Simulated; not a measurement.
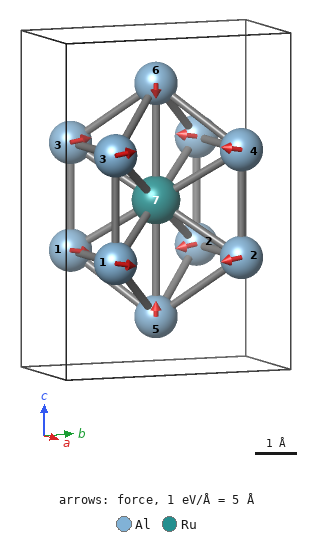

Starting geometry of crystalline Al6Ru (built on the random type) with the computed forces as red arrows. The picture is a ball-and-stick view of the cell of the calculation, seen slightly off an axis.

Case: random cell with space group Pmmm (No. 47).

Theory: DFT PBE, scalar-relativistic, plane waves, PAW.

Input file:
```yaml
crystal:
  lattice:
    - [2.9676699389, 0.0, 0.0]
    - [0.0, 5.9631592365, 0.0]
    - [0.0, 0.0, 8.3572144414]
  atoms:
    - { symbol: Al, position: [0.0, 0.2194354656, 0.3399095309] }
    - { symbol: Al, position: [0.0, 0.7805645344, 0.3399095309] }
    - { symbol: Al, position: [0.0, 0.2194354656, 0.6600904691] }
    - { symbol: Al, position: [0.0, 0.7805645344, 0.6600904691] }
    - { symbol: Al, position: [0.5, 0.5, 0.1535860391] }
    - { symbol: Al, position: [0.5, 0.5, 0.8464139609] }
    - { symbol: Ru, position: [0.5, 0.5, 0.5] }
basis:
  ecutwfc: 420
kpoints:
  mp_grid: { grid: [12, 6, 6] }
hamiltonian:
  xc: pbe
scf:
  occupations: { method: gaussian, width: 0.1 }
output:
  forces: true
  stress: true
  eigenvalues: true
relax:
  adjacent_minimum: "off"
  f_tol: 0.01
  max_steps: 80
  cell: { stress_tol: 0.05 }
```

Command:
```bash
dft run input.yaml --threads 1 --pin off --max-ram 2560MiB --backend cpu --events-out ev --progress --plain --runs-dir out
```

What follows when this structure is relaxed?

It isn't relaxed: the largest force vector, on Al atoms, is 0.11 eV/Å. The final displacements follow the starting forces only in part (cosine between the two patterns 0.42). After 6 accepted moves (8 points after the start) the energy has fallen by 77.0 meV per cell of the calculation. Largest force component: 0.11 eV/Å at the start, 0.0014 eV/Å at the end. Pressure: −0.09 GPa at the start and 0.00 GPa at the end. The SCF was repeated twice at an unchanged geometry on a basis and grid sized afresh for the cell, which shifted the energy by 2.1 meV per cell of the calculation at most. The largest moves relative to the cell, 0.050 Å, are those of Al1, Al2, Al3 and Al4. Al4 goes along [0 −3 −1]. Ru stays in place. The volume changes by +1.5 %, with a 2.968 → 2.900 Å (−2.3 %), b 5.963 → 5.837 Å (−2.1 %), c 8.357 → 8.864 Å (+6.1 %). Some distances before and after: Al5–Ru7 2.895 → 3.106 Å, Al1–Al3 2.676 → 2.787 Å, Al5–Al6 2.567 → 2.653 Å, Al1–Al1 2.968 → 2.900 Å. The space group stays Pmmm (No. 47). The run took 110 s on 1 thread of Intel(R) Xeon(R) 6975P-C (Granite Rapids), with other jobs on the host, peak memory 0.64 GiB.
